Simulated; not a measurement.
## Ge: band-structure calculation

System: Ge (P6/mmm, 1 atom in the cell).
Method: DFT PBE, scalar-relativistic, plane waves, PAW, no spin polarisation.

The structure was made by a generator, so it may or may not be a known phase. Figures and captions count atoms from 1; the log counts them from 0 in places.

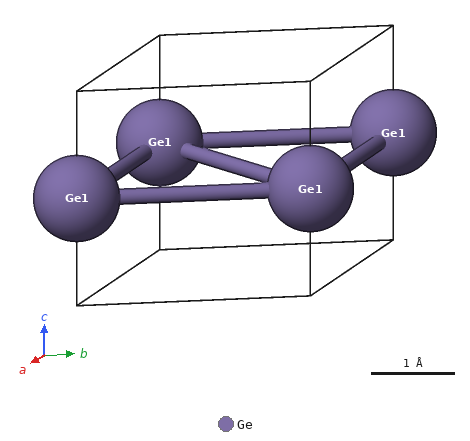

Fig. 1: The input geometry (ball-and-stick view of the cell of the calculation, seen slightly off an axis; atoms are numbered from 1 in the order of the input). An atom can appear more than once, as a periodic image. Near neighbours in the periodic cell (some may lie outside the picture): Ge has 8 Ge at 2.69 to 2.88 Å.

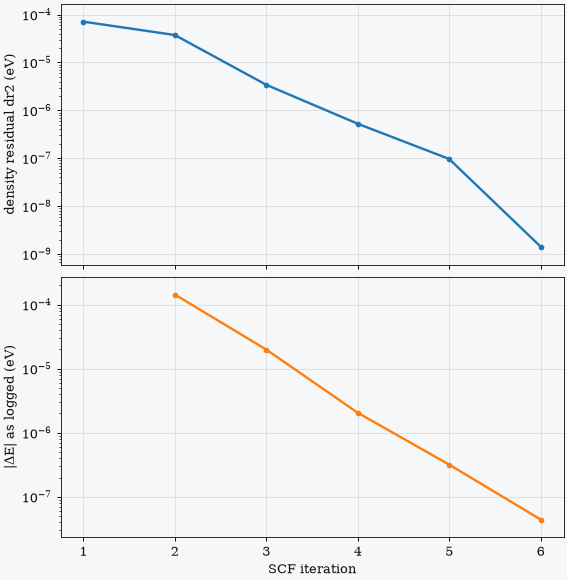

Fig. 2: Convergence of the self-consistent field: density residual dr2 and size of the energy change against the SCF iteration. The residual falls at every step.

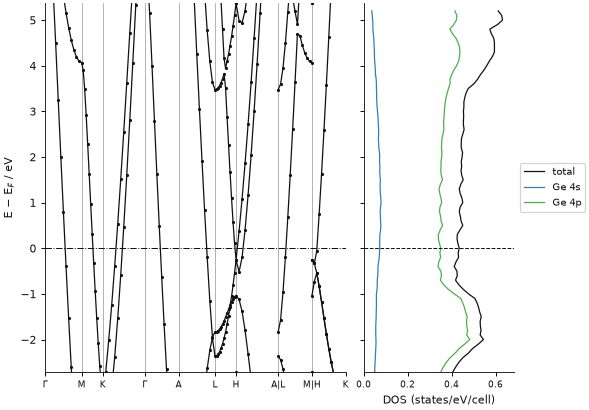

Fig. 3: Band structure along Γ–M–K–Γ–A–L–H–A|L–M|H–K and density of states (projected on Löwdin-orthogonalised atomic shells), with energies from the Fermi level. Bands cross the Fermi level: a metal at this level of theory.

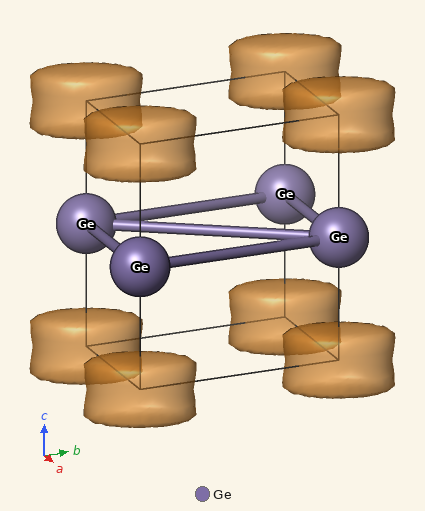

Fig. 4: Isosurface of the electron localisation function at 0.5 (orange), seen slightly off an axis. Only the valence region is drawn (cores and ρ < 0.01 e/Å³ removed). Sticks mark near contacts. The outline is the cell set on symmetry axes. Profiles from the grid: Ge–Ge (2.69 Å): the ELF peaks at about 0.65 between the atoms. Ge–Ge (2.88 Å): the ELF is about 0.45 at the midpoint, as expected for metallic bonding. The fields are those of the smooth PAW valence density.

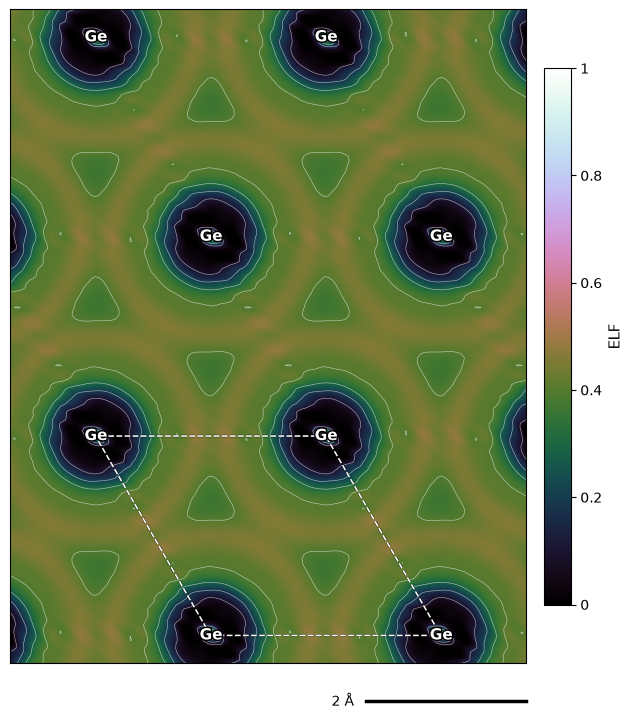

Fig. 5: ELF on the (001) plane of the conventional cell. The section cuts through Ge sites. Ge–Ge (2.88 Å): the ELF is about 0.45 at the midpoint, as expected for metallic bonding.

These pictures come from the run below.

**Input**
```yaml
crystal:
  lattice:
    - [2.8787657231, 0.0, 0.0]
    - [-1.4393828615, 2.4930842477, 0.0]
    - [0.0, 0.0, 2.693327557]
  atoms:
    - { symbol: Ge, position: [0.0, 0.0, 0.5] }
basis:
  ecutwfc: 420
kpoints:
  mp_grid: { grid: [24, 24, 20] }
  band_path:
    path:
      - [[0.0, 0.0, 0.0], [0.5, 0.0, 0.0], [0.33333333, 0.33333333, 0.0], [0.0, 0.0, 0.0], [0.0, 0.0, 0.5], [0.5, 0.0, 0.5], [0.33333333, 0.33333333, 0.5], [0.0, 0.0, 0.5]]
      - [[0.5, 0.0, 0.5], [0.5, 0.0, 0.0]]
      - [[0.33333333, 0.33333333, 0.5], [0.33333333, 0.33333333, 0.0]]
    npoints: 14
hamiltonian:
  xc: pbe
scf:
  occupations: { method: gaussian, width: 0.1 }
  n_extra_bands: 6
output:
  forces: true
  stress: true
  eigenvalues: true
  populations: true
  dos: { projected: true, de: 0.02, nscf_kmesh: { grid: [29, 29, 24] } }
  bader: true
  write_density: true
  write_potential: true
  elf: true
  volumetric_format: npy
```

Command:
```bash
dft run input.yaml --threads 1 --pin off --max-ram 2560MiB --backend cpu --events-out ev --progress --plain --runs-dir out
```

**Log**
```
scf.n_extra_bands = 6 over 7 filled bands (N_el = 14.0): the run solves 13 bands
Engine: dft, x86_64-unknown-linux-gnu
Pseudopotentials: kind: paw
Pseudopotential: Ge, paw, valence charge 14, recommended cutoff 420 eV (normal), Ge.paw
Functional definition: PBE
  parameter kappa = 0.804
  parameter beta = 0.06672455060314922
  exchange = pbe_x(kappa = kappa, mu = beta*pi^2/3)
  correlation = pbe_c(beta = beta)
Crystal: 1 atoms, lattice volume = 19.330 Å³
Basis set: ecut = 420 eV, 393 PW (Γ), exchange–correlation on 40×40×40 points (8 copies of the dense FFT grid, shifted against one another)
Bands: 13, of which v1, the nominal top of the filled ones, is band 7 counted from 1 (6 counted from 0)
Symmetry: 24 space group operations
Space group: P6/mmm (ITA 191), of the structure as read, at distance tolerance 2.7e-5 Å
k-points: 671 of 11520
Non-local potential: Ge, projectors of the file, l = 0: 2, l = 1: 2, l = 2: 3, l = 3: 1
PAW form: soft (Blöchl's): semilocal exchange-correlation on the pseudo side does not see the compensation charge
PAW one-centre angular grid: Ge, 590 points (default); XC on 64 Gauss nodes
Initial density: superposition of atomic densities (neutral atoms: chi_scale 0, normalization atom), corrected by the library's trained network
Initial wavefunctions: pseudopotential atomic-orbital guess
Functional: x = pbe(κ = 0.804, μ = 0.2195149727645171), c = pbe(β = 0.06672455060314922)
SCF iter   1: F=—  HF=-4294.742209 eV  |F-HF|=—  |Δ(HF+E_count)|=         —  Δρ=8.21e-4  dr2=7.11e-5  ethr=1.77e-3  ⟨swp⟩=5.1  Hψ=48456  notcnv=0  defer=281
preconditioner: auto → none  [metal: Δε(μ)=0.041 eV  Ē_g=30.364 eV  σ=0.100 eV  W_gap=0.23  n_scr=8 (ndim 8)  ℏωp=31.6 eV  f_vac=0.000  D(μ)=0.31/eV (n_scr^D=0)  sad-step TF]
SCF iter   2: F=—  HF=-4294.742065 eV  |F-HF|=—  |Δ(HF+E_count)|=   1.44e-4  Δρ=5.65e-4  dr2=3.74e-5  ethr=5.08e-7  ⟨swp⟩=2.3  Hψ=17983  notcnv=0  defer=300
SCF iter   3: F=—  HF=-4294.742085 eV  |F-HF|=—  |Δ(HF+E_count)|=   1.99e-5  Δρ=1.67e-4  dr2=3.42e-6  ethr=2.67e-7  ⟨swp⟩=2.0  Hψ=12167  notcnv=0  defer=300
SCF iter   4: F=—  HF=-4294.742087 eV  |F-HF|=—  |Δ(HF+E_count)|=   2.05e-6  Δρ=5.18e-5  dr2=5.26e-7  ethr=2.44e-8  ⟨swp⟩=2.8  Hψ=12366  notcnv=0  defer=300
iter 5 did not close the SCF: its close was put off for the readings that it lacked (scf_convergence_deferred on its scf_iter line)
SCF iter   5: F=-4294.742087 eV  HF=-4294.742087 eV  |F-HF|=1.04e-7  |Δ(HF+E_count)|=   3.18e-7  Δρ=2.25e-5  dr2=9.66e-8  ethr=3.76e-9  ⟨swp⟩=2.2  Hψ=11914  notcnv=0  defer=300
SCF iter   6: F=-4294.742087 eV  HF=-4294.742087 eV  |F-HF|=2.05e-9  |Δ(HF+E_count)|=   4.42e-8  Δρ=2.49e-6  dr2=1.43e-9  ethr=6.90e-10  ⟨swp⟩=7.6  Hψ=48140  notcnv=0
SCF 1 converged in 6 iterations: F = -4294.742087 eV  dr2 = 1.43e-9
  greatest PAW one-centre occupation: 0.998 electrons in one spin orbital (limit 2), on the Ge atom at site 0 (counted from 0), in its partial waves of l = 2
NSCF: frozen V_eff on 129 k-points
NSCF: frozen V_eff on 1105 k-points
SCF converged after 6 iterations
Free energy (F): -4294.742087 eV
Harris-Foulkes:  -4294.742087 eV  (|F-HF|=2.05e-9)
Internal energy: -4294.740528 eV  (E = F + TS)
E sigma→0 (E₀):  -4294.741307 eV
Entropy (-TS):   -0.001559 eV (-1.559 meV/atom)
Fermi energy:    10.584986 eV
--- Per-component energies (eV) ---
  E_band       = -119.062492
  E_kinetic    = 110.343163
  E_local      = -2175.441897  (includes V_loc(G=0)·N_el)
  E_nonlocal   = 416.013208
  E_hartree    = 951.305683
  E_xc         = -75.499934
  E_vxc        = -64.443366  (∫ρ·V_xc dr)
  E_paw        = -2017.284225  (= ΣΔE_a)
  E_vpaw       = -308.147340  (= ΣTr[D̂ρ^β])
  E_aug_tail   = 0.000336  (compensation charges beyond the density's cutoff)
  E_ewald      = -1504.176863
  E_smearing   = -0.001559  (= −TS)
  E_closure    = 0.000000  (closes the sum)
  Σ components = -4294.742087   (vs F -4294.742087, Δ=0.00e0)
--- Forces (eV/Å), atoms counted from 1 ---
  atom   1  Ge     0.00000000     0.00000000     0.00000000
  max |Σ_I F_I| component: 2.05e-32 eV/Å
--- Stress (GPa, compression-positive) ---
        0.004930       0.000000       0.000000
        0.000000       0.004930       0.000000
        0.000000       0.000000      -0.000347
  P = ⅓ Tr σ = 0.0032 GPa (0.032 kbar)
--- Band table (eV; the first three rows and the last of 671) ---
  k-point 0: bands = ["-14.1623", "-14.0778", "-14.0778", "-13.9372", "-13.9372", "-2.3923", "17.2159", "18.7074", "18.7074", "20.6995", "24.5420", "24.5420", "25.1589"]
  k-point 1: bands = ["-14.1573", "-14.0775", "-14.0775", "-13.9389", "-13.9389", "-2.3427", "16.3721", "18.7553", "18.7553", "21.5435", "24.5865", "24.5865", "25.2791"]
  k-point 2: bands = ["-14.1430", "-14.0768", "-14.0768", "-13.9437", "-13.9437", "-2.1940", "14.8056", "18.8976", "18.8976", "22.9995", "24.7198", "24.7198", "25.7462"]
  k-point 670: bands = ["-14.0575", "-14.0575", "-14.0154", "-14.0154", "-13.8678", "7.8804", "9.5441", "10.3284", "10.3284", "15.9544", "15.9544", "33.3004", "33.3004"]
--- Löwdin populations: 1 site ---
  site symbol       q [e]
     0     Ge     13.9736
  spilling = 0.001885 (of n_electrons = 14.000000)
--- Bader charges: 1 site ---
  site symbol  charge [e]  shift [e]
     0     Ge      0.0000     0.0000
  estimated error of the sums over rays = 5.0e-7 e
```

**File bader_charges.tsv**
```
# site	symbol	x_ang	y_ang	z_ang	partial_charge_e	electrons	volume_ang3	relative_density_drop	shared_charge_e	partial_wave_shift_e
# quadrature_error_electrons = 5.0e-7
0	Ge	0.0000	0.0000	1.3467	0.00000	32.00000	19.33	-	0.00000	0.00000
```

**File populations.tsv**
```
# site	symbol	l	j	q
# orbitals = lowdin
# n_electrons = 14.000000
# spilling = 0.001885
0	Ge	0_4S	-	1.577380
0	Ge	1_4P	-	2.398369
0	Ge	2_3D	-	9.997856
```

**Summary**

- outcome: converged
- space group (tolerance 0.01 Å): P6/mmm (191)
- electrons treated: 14
- free energy: −4294.7421 eV
- Fermi energy: 10.585 eV
- gap on the k-point mesh: none (metallic)
- pressure: 0.00 GPa
- largest force (length of the vector): under 0.001 eV/Å
- hardware: 1 thread of Intel Xeon @ 2.50GHz (Skylake/Cascade Lake), 189 GiB of memory available, shared host
- wall time: 53 s
- peak memory: 0.48 GiB
